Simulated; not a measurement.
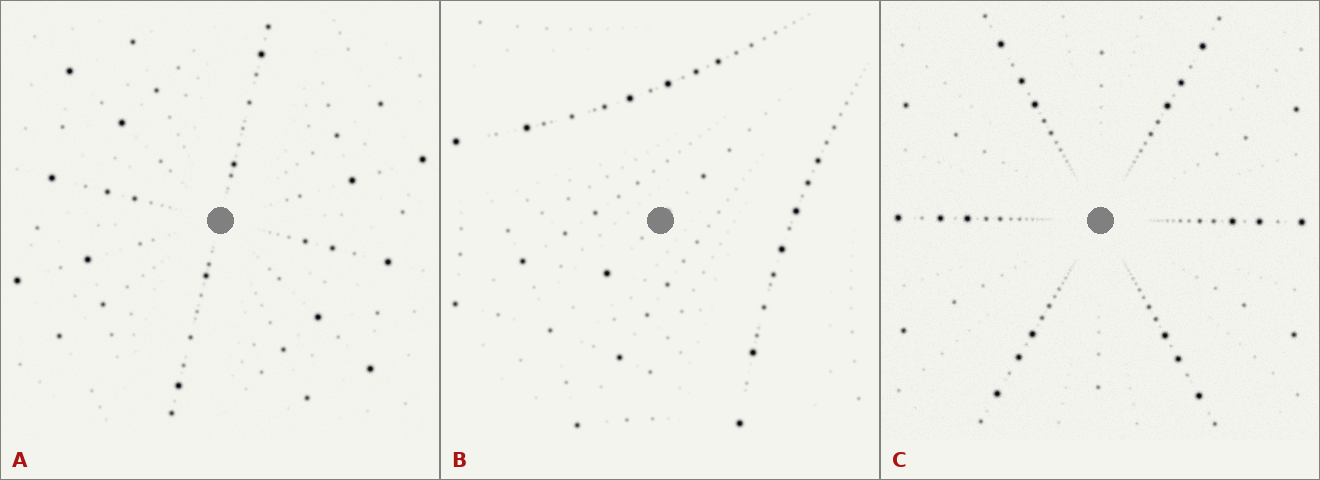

Simulated back-reflection Laue patterns (white X-rays, 0.45 to 2.2 Å, flat plate covering ±45° about the beam, kinematic intensities, seen from the source). Crystal: Si, space group P6_3/mmc (No. 194), a = 2.710 Å, c = 4.567 Å (hexagonal axes). Structure: the input geometry of an electronic-structure calculation (not necessarily at equilibrium); the starting structure was generated, so it need not be a known form of this composition.

```cif
data_structure
_symmetry_space_group_name_H-M 'P6_3/mmc'
_symmetry_Int_Tables_number 194
_cell_length_a 2.7098
_cell_length_b 2.7098
_cell_length_c 4.5669
_cell_angle_alpha 90.000
_cell_angle_beta 90.000
_cell_angle_gamma 120.000
_cell_volume 29.04
loop_
_atom_site_label
_atom_site_type_symbol
_atom_site_symmetry_multiplicity
_atom_site_Wyckoff_symbol
_atom_site_fract_x
_atom_site_fract_y
_atom_site_fract_z
_atom_site_occupancy
Si1 Si 2 c 0.33333 0.66667 0.25000 1
```

Q: The directions [001], [101], [210] point towards the source, in some order. Which is which?

A: A: [210], symmetry 2mm (a twofold axis with two mirror lines). B: [101], symmetry m (one mirror line). C: [001], symmetry 6mm (a sixfold axis with mirror lines). The Laue class is 6/mmm.

Time and hardware: the run behind this (2 atoms in its input) took 1.6 s of wall time on 2 threads of Arm Neoverse V2. Launch command: `dft run input.yaml --threads 2 --pin off --max-ram 5120MiB --backend cpu --events-out ev --progress --plain --runs-dir out`. The host was shared, so the time is rough. The program was a development build.
